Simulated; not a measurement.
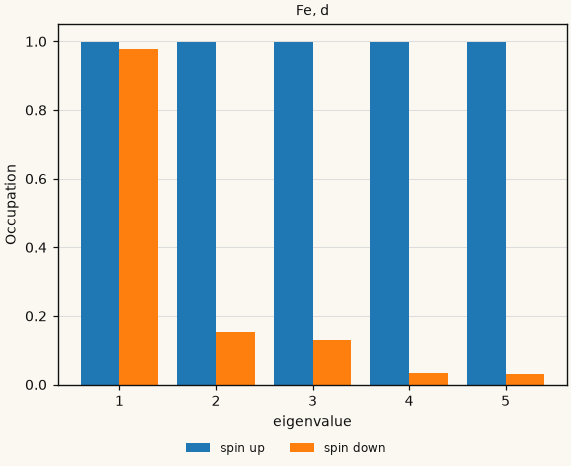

Eigenvalues of the local occupation matrix of the d shell (Löwdin-orthogonalised atomic projectors).

The material is FeCl$_{2}$, space group P-3m1, 6 atoms in the cell, a structure borrowed from another compound.

Method: DFT with PBE, PAW plane waves, Ueff = 2.36 eV on Fe d, spin-polarised, 3×6×3 k mesh.

### What configuration do these occupations show?

Counting eigenvalues over 0.6 as filled, Fe has 6 filled d states (d⁶), 5 up and 1 down, high spin; the eigenvalues sum to 6.3. The small eigenvalues come from mixing with neighbours' orbitals.

The structure was built from a prototype or by substitution, so it need not be a known phase. The atoms aren't at rest in this cell (largest force 0.4 eV/Å), so the relaxed material can differ.

Cost: the run behind this (6 atoms in its input) needed 68 s of wall time on one thread (processor not recorded). The program was a development build.
